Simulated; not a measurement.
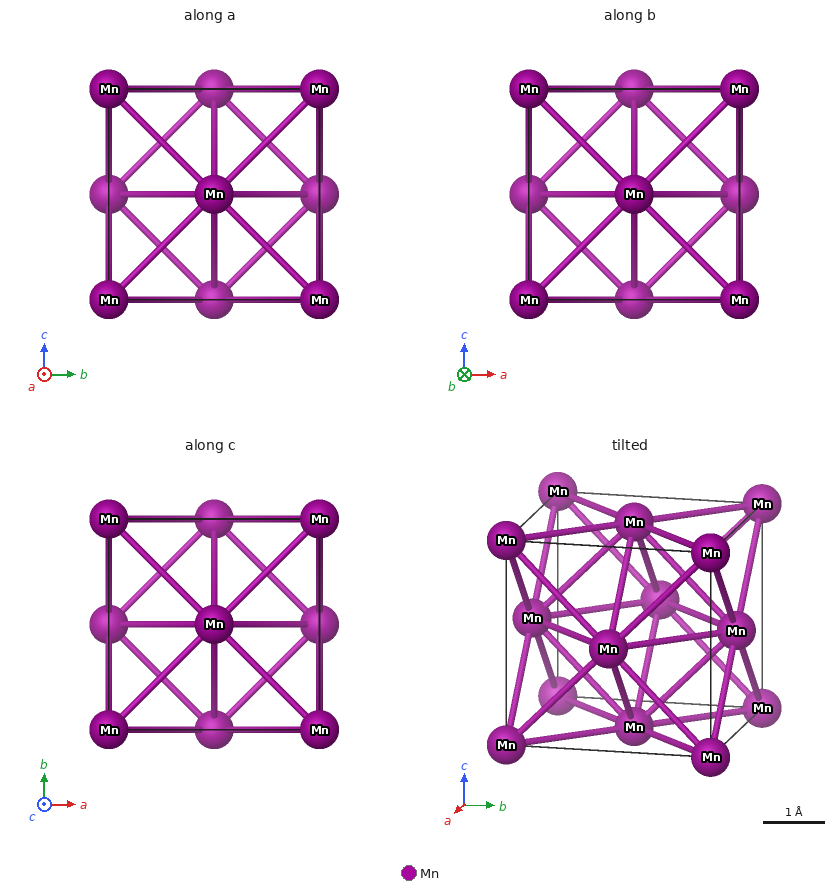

This ball-and-stick model is shown along the a axis, along the b axis, along the c axis and slightly off an axis. The frame is the conventional unit cell; atoms at its boundary are shown with their periodic copies.

Lattice parameters: a = 3.5025 Å, b = 3.5025 Å, c = 3.5025 Å, α = 90.000°, β = 90.000°, γ = 90.000°.

Give the atomic positions as a CIF with its space group and independent sites.

Answer.
```cif
data_structure
_symmetry_space_group_name_H-M 'F m -3 m'
_symmetry_Int_Tables_number 225
_cell_length_a 3.5025
_cell_length_b 3.5025
_cell_length_c 3.5025
_cell_angle_alpha 90.000
_cell_angle_beta 90.000
_cell_angle_gamma 90.000
_cell_volume 42.97
loop_
_atom_site_label
_atom_site_type_symbol
_atom_site_symmetry_multiplicity
_atom_site_Wyckoff_symbol
_atom_site_fract_x
_atom_site_fract_y
_atom_site_fract_z
_atom_site_occupancy
Mn1 Mn 4 a 0.0000 0.0000 0.0000 1
```

It goes back to a structure type filled with this element by a generator (whether the element takes this form wasn't checked). It is drawn as it came out of a relaxation with the program, DFT PBE, scalar-relativistic, plane waves, PAW.

Timing: the PBE cell relaxation behind this took 12 s (wall time) on one thread (processor not recorded). The program was a development build.
